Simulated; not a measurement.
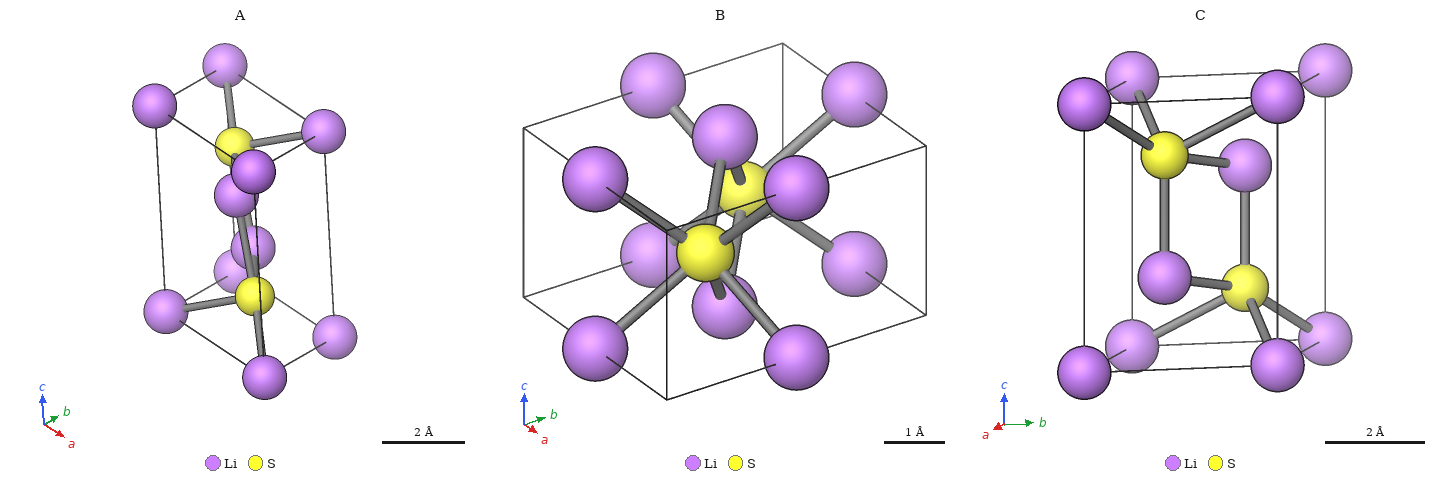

Three structures of Li₃S₂, each relaxed to rest (conventional cells in solid outline, small ones repeated, each panel with its own scale). Method: DFT PBE, scalar-relativistic, plane waves, PAW, without spin polarisation.

**Give the type and space group of each panel.**

A: 5 atoms a cell on a primitive triclinic lattice, P-1; B: 5 atoms a cell on a primitive hexagonal lattice, P6/mmm; C: 5 atoms a cell on a primitive hexagonal lattice, P-3m1.

**Rank them by energy, lowest first.**

A, then B (+19 meV/atom) and C (+53 meV/atom), energies at zero smearing.

**Collect the results in a table.**

| panel | structure | E − E(lowest) (meV/atom) | volume (Å³/atom) | gap (eV) |
| --- | --- | --- | --- | --- |
| A | P-1 | 0 | 15.7 | metal |
| B | P6/mmm | 19 | 23.6 | metal |
| C | P-3m1 | 53 | 15.9 | metal |

Some of these may be structure types tried for this composition rather than known phases, and the most stable form need not be among them. Gaps are taken on the k-mesh, the band path or extra points of each run.

Time and hardware: 3 timed runs behind this (PBE cell relaxation; inputs of 5 atoms) needed 11 to 49 s of wall time each, on one thread of Intel Xeon 6975P-C (Granite Rapids). The hosts were shared, so the times are rough. The program was a development build.
